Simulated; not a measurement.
# Dielectric response of SrO (110) films, part 3 of 7

How well do thin rocksalt SrO (110) films screen a perpendicular field?

Plane-wave DFT, PBE, built-in PAW (the session's first sound run).

So far. Step 8 (Field on, atoms free, 10 atoms, field -0.05 V/Å): The dipole is -0.0527 e·Å, and the gap on the mesh 1.560 eV. Step 9 (Response with the atoms relaxed, 10 atoms, units 5): The induced dipole is that of a conductor 10.13 Å thick.

## (10) Relaxation, 12 atoms, units 6

This step: plane-wave DFT, PBE, built-in PAW.

System of this step: SrO (110), 6 units. The cell holds 12 atoms: 6 Sr and 6 O. Cell: a = 3.649 Å, b = 5.160 Å, c = 27.122 Å, α = 90.0°, β = 90.0°, γ = 90.0°. It derives from SrO (rocksalt SrO). Vacuum lies along c.

The next thickness, treated alike, so that differences show the interior and the faces cancel.

input.yaml

```yaml
crystal:
  lattice:
    - [3.64867099, 0.0, 0.0]
    - [0.0, 5.16, 0.0]
    - [0.0, 0.0, 27.1216774773]
  atoms:
    - { symbol: Sr, position: [0.5, 0.5, 0.3318378816] }
    - { symbol: O, position: [0.5, 0.0, 0.3318378816] }
    - { symbol: Sr, position: [0.0, 0.0, 0.399102729] }
    - { symbol: O, position: [0.0, 0.5, 0.399102729] }
    - { symbol: Sr, position: [0.5, 0.5, 0.4663675763] }
    - { symbol: O, position: [0.5, 0.0, 0.4663675763] }
    - { symbol: Sr, position: [0.0, 0.0, 0.5336324237] }
    - { symbol: O, position: [0.0, 0.5, 0.5336324237] }
    - { symbol: Sr, position: [0.5, 0.5, 0.600897271] }
    - { symbol: O, position: [0.5, 0.0, 0.600897271] }
    - { symbol: Sr, position: [0.0, 0.0, 0.6681621184] }
    - { symbol: O, position: [0.0, 0.5, 0.6681621184] }
kpoints:
  mp_grid: { grid: [8, 6, 1] }
hamiltonian:
  xc: pbe
scf:
  occupations: { method: fixed }
  convergence: { dr2_threshold: 1.0e-09 }
efield:
  axis: 3
  dipole_correction: true
  ramp_position: 0.97
  ramp_width: 0.06
relax:
  f_tol: 0.003
  max_steps: 100
output:
  write_potential: true
  write_density: true
  volumetric_format: npy
```

Started as:

```console
dft run input.yaml --threads 16 --pin off --max-ram 32768MiB --backend cpu --events-out ev --progress --plain --runs-dir out
```

Numbers of over 12 decimals in the logs are rounded to 6 here.

Output:

```text
[...]
Crystal: 12 atoms, lattice volume = 510.624 Å³
Basis set: ecut = 420 eV, 9979 PW (Γ), exchange–correlation on 50×72×384 points (8 copies of the dense FFT grid, shifted against one another)
Bands: 60, of which v1, the nominal top of the filled ones, is band 48 counted from 1 (47 counted from 0)
Symmetry: 4 space group operations
k-points: 20 of 48
[...]
- { symbol: Sr, position: [0.500000, 0.500000, 0.466938] }
    - { symbol: O, position: [0.500000, 0.0, 0.470073] }
    - { symbol: Sr, position: [0.0, 0.0, 0.533062] }
    - { symbol: O, position: [0.0, 0.500000, 0.529927] }
    - { symbol: Sr, position: [0.500000, 0.500000, 0.604603] }
    - { symbol: O, position: [0.500000, 0.0, 0.608141] }
    - { symbol: Sr, position: [0.0, 0.0, 0.666804] }
    - { symbol: O, position: [0.0, 0.500000, 0.662173] }
[key lines of the parts left out:]
SCF converged after 7 iterations
Free energy (F): -24685.109817 eV
Fermi energy:    1.463004 eV
Dipole field:    D = 0.000000 V/Å  (p = 0.000000 e·Å, saw-weighted, corrected)
Work function:   Φ+ = 3.1630 eV   Φ− = 3.1630 eV
```

Elapsed: 21 s, on 16 threads of Arm Neoverse V2, shared host; peak memory 2.5 GiB; 5.3 min of CPU time.

The steps of the relaxation:

```csv
step,energy less that of the first step (eV),largest force component (eV/Å)
1,0.0000,0.9484
2,-0.3527,0.6251
3,-0.4199,0.3314
4,-0.4479,0.1194
5,-0.4519,0.0098
6,-0.4519,0.0016
```

Forces are held to the 4 operations that the run works with; a distortion that breaks them can't arise in this run.

The atoms that moved most (Å):

```csv
atom,dx,dy,dz,length
O10,0.000,0.000,0.196,0.196
O4,0.000,0.000,-0.196,0.196
O12,0.000,0.000,-0.162,0.162
O2,0.000,0.000,0.162,0.162
O6,0.000,0.000,0.100,0.100
O8,0.000,0.000,-0.100,0.100
Sr3,0.000,0.000,-0.100,0.100
Sr9,0.000,0.000,0.100,0.100
```

The relaxation took 6 steps and lowered the energy by 0.45 eV; the largest force on the free atoms ends at 0.0016 eV/Å.

The gap is 1.82 eV, with the valence edge 3.16 eV and the conduction edge 1.34 eV under the upper vacuum level.

## (11) Single point on the relaxed film, 12 atoms, units 6

The next thickness, treated alike, so that differences show the interior and the faces cancel.

input.yaml

```yaml
crystal:
  lattice:
    - [3.64867099, 0.0, 0.0]
    - [0.0, 5.16, 0.0]
    - [0.0, 0.0, 27.1216774773]
  atoms:
    - { symbol: Sr, position: [0.5, 0.5, 0.3331964128] }
    - { symbol: O, position: [0.5, 0.0, 0.3378271662] }
    - { symbol: Sr, position: [0.0, 0.0, 0.3953974424] }
    - { symbol: O, position: [0.0, 0.5, 0.3918587252] }
    - { symbol: Sr, position: [0.5, 0.5, 0.4669381308] }
    - { symbol: O, position: [0.5, 0.0, 0.4700730376] }
    - { symbol: Sr, position: [0.0, 0.0, 0.5330618689] }
    - { symbol: O, position: [0.0, 0.5, 0.5299269632] }
    - { symbol: Sr, position: [0.5, 0.5, 0.6046025572] }
    - { symbol: O, position: [0.5, 0.0, 0.6081412754] }
    - { symbol: Sr, position: [0.0, 0.0, 0.6668035866] }
    - { symbol: O, position: [0.0, 0.5, 0.6621728337] }
kpoints:
  mp_grid: { grid: [8, 6, 1] }
hamiltonian:
  xc: pbe
scf:
  occupations: { method: fixed }
  convergence: { dr2_threshold: 1.0e-09 }
efield:
  axis: 3
  dipole_correction: true
  ramp_position: 0.97
  ramp_width: 0.06
output:
  eigenvalues: true
  write_potential: true
  write_density: true
  volumetric_format: npy
  elf: true
```

Output:

```text
[...]
Crystal: 12 atoms, lattice volume = 510.624 Å³
Basis set: ecut = 420 eV, 9979 PW (Γ)
Bands: 60, of which v1, the nominal top of the filled ones, is band 48 counted from 1 (47 counted from 0)
Symmetry: 4 space group operations
k-points: 20 of 48
[...]
k-point 0: bands = [... 44 lower, 1.3007, 1.3057, 1.4363, 1.4628, 3.2819, 3.3502, 4.6106, 4.8825, ... 8 higher]
  k-point 1: bands = [... 44 lower, 1.0214, 1.0317, 1.4097, 1.4319, 3.4369, 3.4891, 4.7818, 4.9659, ... 8 higher]
  k-point 2: bands = [... 44 lower, 0.8892, 0.9235, 1.3594, 1.3715, 3.7831, 3.8174, 5.1930, 5.2045, ... 8 higher]
  k-point 19: bands = [... 44 lower, 0.9567, 0.9567, 1.2552, 1.2552, 5.3983, 5.3983, 6.5431, 6.5433, ... 8 higher]
[key lines of the parts left out:]
SCF converged after 11 iterations
Free energy (F): -24685.110187 eV
Fermi energy:    1.462807 eV
Dipole field:    D = -0.000002 V/Å  (p = -0.000006 e·Å, saw-weighted, corrected)
Work function:   Φ+ = 3.1634 eV   Φ− = 3.1634 eV
```

Wall time 6.3 s (16 threads); peak memory 2.5 GiB; 91 s of CPU time.

The gap is 1.82 eV, with the valence edge 3.16 eV and the conduction edge 1.34 eV under the upper vacuum level.

## (12) Single point, 12 atoms, units 6, field 0.05 V/Å

Changes to input.yaml since step 11:

```diff
@@ -24,3 +24,3 @@
   occupations: { method: fixed }
-  convergence: { dr2_threshold: 1.0e-09 }
+  convergence: { dr2_threshold: 1.0e-10 }
 efield:
@@ -30,4 +30,4 @@
   ramp_width: 0.06
+  amplitude: 0.05
 output:
-  eigenvalues: true
   write_potential: true
@@ -35,2 +35 @@
   volumetric_format: npy
-  elf: true
```

Output:

```text
[...]
Crystal: 12 atoms, lattice volume = 510.624 Å³
Basis set: ecut = 420 eV, 9979 PW (Γ)
Bands: 60, of which v1, the nominal top of the filled ones, is band 48 counted from 1 (47 counted from 0)
Symmetry: 4 space group operations
k-points: 20 of 48
[...]
k-point 0: bands = [... 44 lower, 1.2489, 1.3570, 1.3965, 1.5023, 3.1969, 3.4309, 4.5223, 4.8833, ... 8 higher]
  k-point 1: bands = [... 44 lower, 0.9870, 1.0770, 1.3682, 1.4730, 3.3448, 3.5771, 4.6881, 4.9677, ... 8 higher]
  k-point 2: bands = [... 44 lower, 0.8575, 0.9558, 1.3138, 1.4167, 3.6869, 3.9103, 5.0872, 5.2169, ... 8 higher]
  k-point 19: bands = [... 44 lower, 0.9070, 1.0064, 1.1978, 1.3119, 5.3182, 5.4776, 6.4454, 6.6293, ... 8 higher]
[key lines of the parts left out:]
SCF converged after 15 iterations
Free energy (F): -24685.111406 eV
Fermi energy:    1.502268 eV
Dipole field:    D = 0.017291 V/Å  (p = 0.048795 e·Å, saw-weighted, corrected)
```

It took 7 s on 16 threads; peak memory 2.5 GiB; 1.7 min of CPU time.

The dipole is 0.0488 e·Å, and the gap on the mesh 1.695 eV.

## (13) Atoms held, 12 atoms, units 6, field -0.05 V/Å

Changes to input.yaml since step 12:

```diff
@@ -30,3 +30,3 @@
   ramp_width: 0.06
-  amplitude: 0.05
+  amplitude: -0.05
 output:
```

Output:

```text
[...]
Crystal: 12 atoms, lattice volume = 510.624 Å³
Basis set: ecut = 420 eV, 9979 PW (Γ)
Bands: 60, of which v1, the nominal top of the filled ones, is band 48 counted from 1 (47 counted from 0)
Symmetry: 4 space group operations
k-points: 20 of 48
[...]
k-point 0: bands = [... 44 lower, 1.2489, 1.3569, 1.3965, 1.5022, 3.1968, 3.4310, 4.5220, 4.8833, ... 8 higher]
  k-point 1: bands = [... 44 lower, 0.9870, 1.0770, 1.3683, 1.4729, 3.3447, 3.5772, 4.6878, 4.9677, ... 8 higher]
  k-point 2: bands = [... 44 lower, 0.8576, 0.9558, 1.3139, 1.4167, 3.6868, 3.9104, 5.0868, 5.2168, ... 8 higher]
  k-point 19: bands = [... 44 lower, 0.9070, 1.0064, 1.1979, 1.3119, 5.3182, 5.4775, 6.4452, 6.6293, ... 8 higher]
[key lines of the parts left out:]
SCF converged after 15 iterations
Free energy (F): -24685.111407 eV
Fermi energy:    1.502218 eV
Dipole field:    D = -0.017296 V/Å  (p = -0.048807 e·Å, saw-weighted, corrected)
```

Wall time 7.2 s (16 threads); peak memory 2.5 GiB; 1.8 min of CPU time.

The dipole is -0.0488 e·Å, and the gap on the mesh 1.695 eV.

## (14) Response with the atoms held, 12 atoms, units 6

This step: plane-wave DFT, PBE, built-in PAW; response to a field along the normal, atoms held.

Local field over the applied field, running mean. From the potentials at -0.05 and 0.05 V/Å; running mean over 1.824 Å, taken twice. Table of local field over applied field by z:

```csv
z (Å),local field over applied field
6,0.933
8,0.473
10,0.178
12,0.294
14,0.239
16,0.271
18,0.206
20,0.739
22,0.981
```

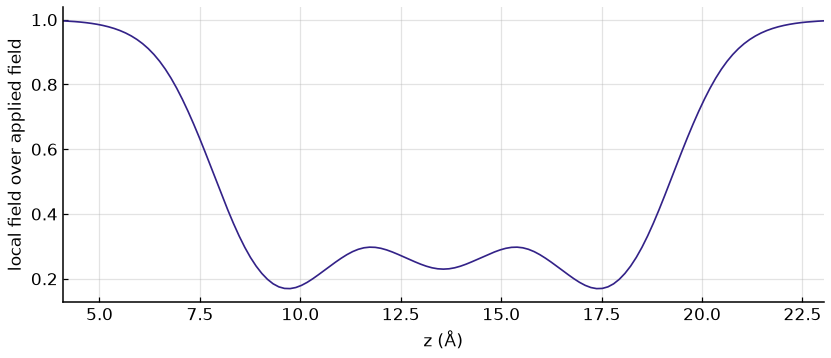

Local field over applied field against z.

The induced dipole is that of a conductor 9.38 Å thick.

## (15) Relaxing the film, 16 atoms, units 8

This step: plane-wave DFT, PBE, built-in PAW.

System of this step: SrO (110), 8 units. The cell holds 16 atoms: 8 Sr and 8 O. Its edges and angles: a = 3.649 Å, b = 5.160 Å, c = 30.770 Å, α = 90.0°, β = 90.0°, γ = 90.0°. It derives from SrO (rocksalt SrO). Vacuum lies along c.

The next thickness, treated alike, so that differences show the interior and the faces cancel.

input.yaml

```yaml
crystal:
  lattice:
    - [3.64867099, 0.0, 0.0]
    - [0.0, 5.16, 0.0]
    - [0.0, 0.0, 30.7703484682]
  atoms:
    - { symbol: Sr, position: [0.5, 0.5, 0.2924893753] }
    - { symbol: O, position: [0.5, 0.0, 0.2924893753] }
    - { symbol: Sr, position: [0.0, 0.0, 0.3517781252] }
    - { symbol: O, position: [0.0, 0.5, 0.3517781252] }
    - { symbol: Sr, position: [0.5, 0.5, 0.4110668751] }
    - { symbol: O, position: [0.5, 0.0, 0.4110668751] }
    - { symbol: Sr, position: [0.0, 0.0, 0.470355625] }
    - { symbol: O, position: [0.0, 0.5, 0.470355625] }
    - { symbol: Sr, position: [0.5, 0.5, 0.529644375] }
    - { symbol: O, position: [0.5, 0.0, 0.529644375] }
    - { symbol: Sr, position: [0.0, 0.0, 0.5889331249] }
    - { symbol: O, position: [0.0, 0.5, 0.5889331249] }
    - { symbol: Sr, position: [0.5, 0.5, 0.6482218748] }
    - { symbol: O, position: [0.5, 0.0, 0.6482218748] }
    - { symbol: Sr, position: [0.0, 0.0, 0.7075106247] }
    - { symbol: O, position: [0.0, 0.5, 0.7075106247] }
kpoints:
  mp_grid: { grid: [8, 6, 1] }
hamiltonian:
  xc: pbe
scf:
  occupations: { method: fixed }
  convergence: { dr2_threshold: 1.0e-09 }
efield:
  axis: 3
  dipole_correction: true
  ramp_position: 0.97
  ramp_width: 0.06
relax:
  f_tol: 0.003
  max_steps: 100
output:
  write_potential: true
  write_density: true
  volumetric_format: npy
```

Output:

```text
[...]
Crystal: 16 atoms, lattice volume = 579.318 Å³
Basis set: ecut = 420 eV, 11323 PW (Γ), exchange–correlation on 50×72×432 points (8 copies of the dense FFT grid, shifted against one another)
Bands: 80, of which v1, the nominal top of the filled ones, is band 64 counted from 1 (63 counted from 0)
Symmetry: 4 space group operations
k-points: 20 of 48
[...]
- { symbol: Sr, position: [0.5, 0.500000, 0.530329] }
    - { symbol: O, position: [0.5, 0.0, 0.532062] }
    - { symbol: Sr, position: [0.0, 0.0, 0.589289] }
    - { symbol: O, position: [0.0, 0.500000, 0.587220] }
    - { symbol: Sr, position: [0.5, 0.500000, 0.652077] }
    - { symbol: O, position: [0.5, 0.0, 0.654759] }
    - { symbol: Sr, position: [0.0, 0.0, 0.706847] }
    - { symbol: O, position: [0.0, 0.500000, 0.703092] }
[key lines of the parts left out:]
SCF converged after 8 iterations
Free energy (F): -32914.328842 eV
Fermi energy:    2.298769 eV
Dipole field:    D = 0.000000 V/Å  (p = 0.000000 e·Å, saw-weighted, corrected)
Work function:   Φ+ = 3.1638 eV   Φ− = 3.1638 eV
```

The job ended after 36 s (16 threads; peak memory 3.5 GiB; 9.1 min of CPU time).

The steps of the relaxation:

```csv
step,energy less that of the first step (eV),largest force component (eV/Å)
1,0.0000,0.9404
2,-0.3234,0.6834
3,-0.3946,0.2479
4,-0.4188,0.1353
5,-0.4233,0.0146
6,-0.4233,0.0026
```

The run keeps the 4 symmetry operations that it works with, so distortions that break them were not tested.

The atoms that moved most (Å):

```csv
atom,dx,dy,dz,length
O4,0.000,0.000,-0.201,0.201
O14,0.000,0.000,0.201,0.201
O16,0.000,0.000,-0.136,0.136
O2,0.000,0.000,0.136,0.136
Sr13,0.000,0.000,0.119,0.119
Sr3,0.000,0.000,-0.119,0.119
O8,0.000,0.000,-0.074,0.074
O10,0.000,0.000,0.074,0.074
```

The relaxation took 6 steps and lowered the energy by 0.42 eV; the largest force on the free atoms ends at 0.0026 eV/Å.

The gap is 1.83 eV, with the valence edge 3.16 eV and the conduction edge 1.34 eV under the upper vacuum level.

## (16) Single point on the relaxed film, 16 atoms, units 8

The next thickness, treated alike, so that differences show the interior and the faces cancel.

input.yaml

```yaml
crystal:
  lattice:
    - [3.64867099, 0.0, 0.0]
    - [0.0, 5.16, 0.0]
    - [0.0, 0.0, 30.7703484682]
  atoms:
    - { symbol: Sr, position: [0.5, 0.5, 0.2931534856] }
    - { symbol: O, position: [0.5, 0.0, 0.2969079078] }
    - { symbol: Sr, position: [0.0, 0.0, 0.3479230663] }
    - { symbol: O, position: [0.0, 0.5, 0.345240928] }
    - { symbol: Sr, position: [0.5, 0.5, 0.4107107512] }
    - { symbol: O, position: [0.5, 0.0, 0.4127799646] }
    - { symbol: Sr, position: [0.0, 0.0, 0.4696706771] }
    - { symbol: O, position: [0.0, 0.5, 0.4679379971] }
    - { symbol: Sr, position: [0.5, 0.5, 0.5303293253] }
    - { symbol: O, position: [0.5, 0.0, 0.5320620007] }
    - { symbol: Sr, position: [0.0, 0.0, 0.5892892521] }
    - { symbol: O, position: [0.0, 0.5, 0.5872200318] }
    - { symbol: Sr, position: [0.5, 0.5, 0.6520769355] }
    - { symbol: O, position: [0.5, 0.0, 0.6547590693] }
    - { symbol: Sr, position: [0.0, 0.0, 0.7068465162] }
    - { symbol: O, position: [0.0, 0.5, 0.7030920912] }
kpoints:
  mp_grid: { grid: [8, 6, 1] }
hamiltonian:
  xc: pbe
scf:
  occupations: { method: fixed }
  convergence: { dr2_threshold: 1.0e-09 }
efield:
  axis: 3
  dipole_correction: true
  ramp_position: 0.97
  ramp_width: 0.06
output:
  eigenvalues: true
  write_potential: true
  write_density: true
  volumetric_format: npy
```

Output:

```text
[...]
Crystal: 16 atoms, lattice volume = 579.318 Å³
Basis set: ecut = 420 eV, 11323 PW (Γ)
Bands: 80, of which v1, the nominal top of the filled ones, is band 64 counted from 1 (63 counted from 0)
Symmetry: 4 space group operations
k-points: 20 of 48
[...]
k-point 0: bands = [... 60 lower, 2.1146, 2.1152, 2.2881, 2.2987, 4.1250, 4.1513, 5.4141, 5.4235, ... 12 higher]
  k-point 1: bands = [... 60 lower, 1.8725, 1.8739, 2.2597, 2.2686, 4.2745, 4.2932, 5.5145, 5.5976, ... 12 higher]
  k-point 2: bands = [... 60 lower, 1.7800, 1.7947, 2.2056, 2.2105, 4.6100, 4.6212, 5.7947, 5.9902, ... 12 higher]
  k-point 19: bands = [... 60 lower, 1.7778, 1.7779, 2.0735, 2.0736, 6.1966, 6.1967, 7.3487, 7.3487, ... 12 higher]
[key lines of the parts left out:]
SCF converged after 11 iterations
Free energy (F): -32914.329389 eV
Fermi energy:    2.298680 eV
Dipole field:    D = -0.000003 V/Å  (p = -0.000011 e·Å, saw-weighted, corrected)
Work function:   Φ+ = 3.1640 eV   Φ− = 3.1639 eV
```

The job ended after 9.9 s (16 threads; peak memory 3.5 GiB; 2.5 min of CPU time).

The gap is 1.83 eV, with the valence edge 3.16 eV and the conduction edge 1.34 eV under the upper vacuum level.

## (17) Single point, 16 atoms, units 8, field 0.05 V/Å

Changes to input.yaml since step 16:

```diff
@@ -28,3 +28,3 @@
   occupations: { method: fixed }
-  convergence: { dr2_threshold: 1.0e-09 }
+  convergence: { dr2_threshold: 1.0e-10 }
 efield:
@@ -34,4 +34,4 @@
   ramp_width: 0.06
+  amplitude: 0.05
 output:
-  eigenvalues: true
   write_potential: true
```

Output:

```text
[...]
Crystal: 16 atoms, lattice volume = 579.318 Å³
Basis set: ecut = 420 eV, 11323 PW (Γ)
Bands: 80, of which v1, the nominal top of the filled ones, is band 64 counted from 1 (63 counted from 0)
Symmetry: 4 space group operations
k-points: 20 of 48
[...]
k-point 0: bands = [... 60 lower, 2.0364, 2.1929, 2.2190, 2.3677, 4.0005, 4.2715, 5.3213, 5.4156, ... 12 higher]
  k-point 1: bands = [... 60 lower, 1.8305, 1.9430, 2.1898, 2.3384, 4.1454, 4.4183, 5.4783, 5.5269, ... 12 higher]
  k-point 2: bands = [... 60 lower, 1.7232, 1.8533, 2.1339, 2.2822, 4.4806, 4.7473, 5.7771, 5.9103, ... 12 higher]
  k-point 19: bands = [... 60 lower, 1.7048, 1.8510, 1.9921, 2.1544, 6.0929, 6.2996, 7.2277, 7.3937, ... 12 higher]
[key lines of the parts left out:]
SCF converged after 16 iterations
Free energy (F): -32914.330964 eV
Fermi energy:    2.367706 eV
Dipole field:    D = 0.019680 V/Å  (p = 0.063006 e·Å, saw-weighted, corrected)
```

Elapsed: 12 s, on 16 threads; peak memory 3.5 GiB; 3 min of CPU time.

The dipole is 0.0630 e·Å, and the gap on the mesh 1.633 eV.

## (18) Single point, 16 atoms, units 8, field -0.05 V/Å

Changes to input.yaml since step 17:

```diff
@@ -34,3 +34,3 @@
   ramp_width: 0.06
-  amplitude: 0.05
+  amplitude: -0.05
 output:
```

Output:

```text
[...]
Crystal: 16 atoms, lattice volume = 579.318 Å³
Basis set: ecut = 420 eV, 11323 PW (Γ)
Bands: 80, of which v1, the nominal top of the filled ones, is band 64 counted from 1 (63 counted from 0)
Symmetry: 4 space group operations
k-points: 20 of 48
[...]
k-point 0: bands = [... 60 lower, 2.0365, 2.1928, 2.2191, 2.3676, 4.0006, 4.2715, 5.3217, 5.4157, ... 12 higher]
  k-point 1: bands = [... 60 lower, 1.8304, 1.9429, 2.1899, 2.3383, 4.1454, 4.4183, 5.4786, 5.5271, ... 12 higher]
  k-point 2: bands = [... 60 lower, 1.7233, 1.8532, 2.1340, 2.2821, 4.4806, 4.7474, 5.7772, 5.9107, ... 12 higher]
  k-point 19: bands = [... 60 lower, 1.7049, 1.8509, 1.9922, 2.1543, 6.0930, 6.2995, 7.2277, 7.3937, ... 12 higher]
[key lines of the parts left out:]
SCF converged after 16 iterations
Free energy (F): -32914.330965 eV
Fermi energy:    2.367614 eV
Dipole field:    D = -0.019687 V/Å  (p = -0.063028 e·Å, saw-weighted, corrected)
```

The job ended after 12 s (16 threads; peak memory 3.5 GiB).

The dipole is -0.0630 e·Å, and the gap on the mesh 1.633 eV.

## (19) Response with the atoms held, 16 atoms, units 8

This step: plane-wave DFT, PBE, built-in PAW; response to a field along the normal, atoms held.

Local field over the applied field, running mean. From the potentials at -0.05 and 0.05 V/Å; running mean over 1.824 Å, taken twice. Table of local field over applied field by z:

```csv
z (Å),local field over applied field
6,0.930
8,0.465
10,0.180
12,0.289
14,0.247
16,0.269
18,0.261
20,0.241
22,0.260
24,0.815
26,0.988
```

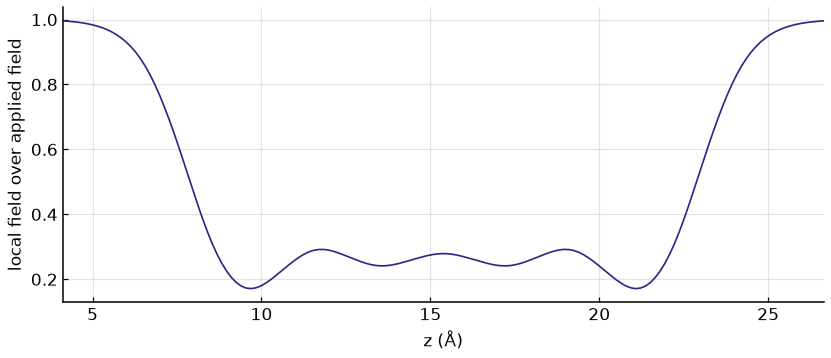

Local field over applied field against z.

The induced dipole is that of a conductor 12.11 Å thick.

(Continued in part 4 of 7.)

[Logs are printed without paths, hosts, clocks, repeated set-up lines and the standing remarks that a program may print on its own settings, such as how far it seeks lower states.]

[Hosts, paths, dates, database ids (printed as entryN), source tags and the programs' standing remarks are cut or masked in the printed files.]

[Maps of the electrostatic potential energy from the program leave out the sawtooth potential of an applied field or a dipole correction, so their vacuum need not be flat; planar profiles and work functions include it.]
